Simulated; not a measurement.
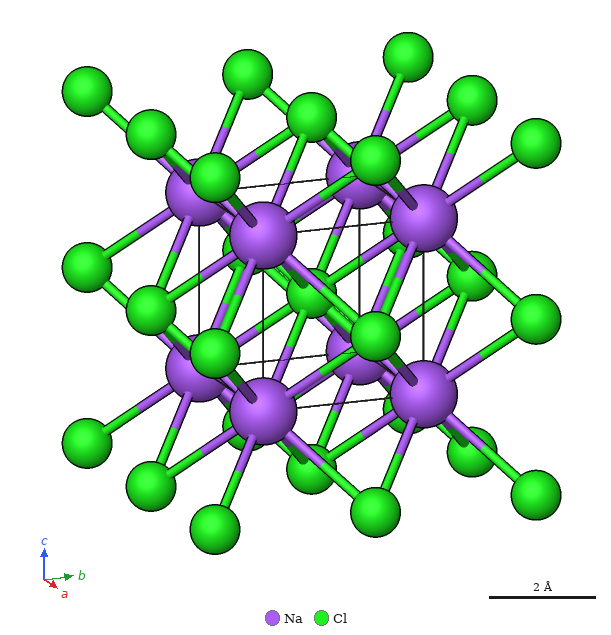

We look at a ball-and-stick model of the crystal slightly off an axis. One conventional unit cell is outlined, and atoms on its boundary appear in each equivalent place. Periodic images bonded to atoms of the box are shown as well.

NaCl, space group P4/mmm (No. 123), a = 3.288 Å, b = 3.288 Å, c = 3.474 Å, α = 90.00°, β = 90.00°, γ = 90.00°. The starting point was a structure type filled with these elements by a generator (whether the compound takes this form wasn't checked). The cell was then strained or its atoms displaced on purpose. A calculation with the program used it as input.

This one geometry was computed with an electronic-structure code (DFT, plane waves, PAW) at three levels of theory: PBE, r2SCAN and HSE06. It was relaxed with r2SCAN and then strained.

Q: How does the band gap change with the level of theory?

A: PBE: a gap of 4.28 eV, indirect; r2SCAN: a gap of 5.10 eV, indirect; HSE06: a gap of 5.62 eV, indirect.

Q: Collect the results in a table.

A:
| level | cutoff (eV) | k-mesh of the run's cell | gap (eV) | pressure (GPa) |
| --- | --- | --- | --- | --- |
| PBE | 420 | 8×8×8 | 4.28 | 5.0 |
| r2SCAN | 500 | 8×8×8 | 5.10 | 3.8 |
| HSE06 | 420 | 6×6×6 | 5.62 | 4.3 |

Gaps are taken on the k-mesh, the band path or extra points of each run.

Wall-clock times with 2 atoms in the input: PBE single point, 1.1 s; r2SCAN single point, 2.2 s; HSE06 single point, 20 s. They ran on 4 threads of AMD EPYC 7R43 (Zen 3). The times give a sense of scale, and aren't a controlled comparison. The hosts were shared with other jobs. The program was a development build.
